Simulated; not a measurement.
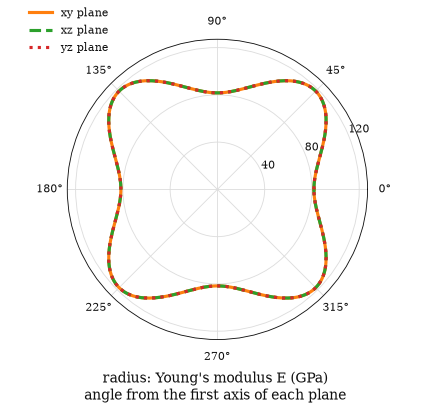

**Figure.** Young's modulus as a function of direction in the xy, xz and yz planes for AlAs, space group F-43m (No. 216) (cell built by us, not taken from a database).

Over all directions E runs from 82 to 138 GPa, a ratio of 1.69. E is 82 GPa along x, y and z alike, and 138 GPa along the body diagonal x + y + z. The Hill averages are K = 76 GPa and G = 45 GPa, Poisson's ratio 0.25; K/G = 1.70.

How it was computed, with an electronic-structure code: elastic stress-strain coefficients at zero temperature from small strains of the given cell, Voigt order xx yy zz yz xz xy, Cartesian axes of the cell vectors; plane waves with PAW datasets, Γ-centred k mesh. Level: PBE0, no spin polarisation.

```csv
setting,value
wave cutoff,420 eV
k mesh,6×6×6
occupations,fixed
ions,relaxed
strain amplitude,0.002
```

Structure:
```
CELL_PARAMETERS angstrom
0.00000 2.84100 2.84100
2.84100 0.00000 2.84100
2.84100 2.84100 0.00000
ATOMIC_POSITIONS crystal
Al 0.00000 0.00000 0.00000
As 0.25000 0.25000 0.25000
```

Timing: the PBE0 elastic-constant run behind this (2 atoms in its input) took 12 min (wall time) on 4 threads of Intel Xeon Platinum 8375C (Ice Lake), with a peak memory of 1.6 GiB. The host was shared, and the program was a development build.
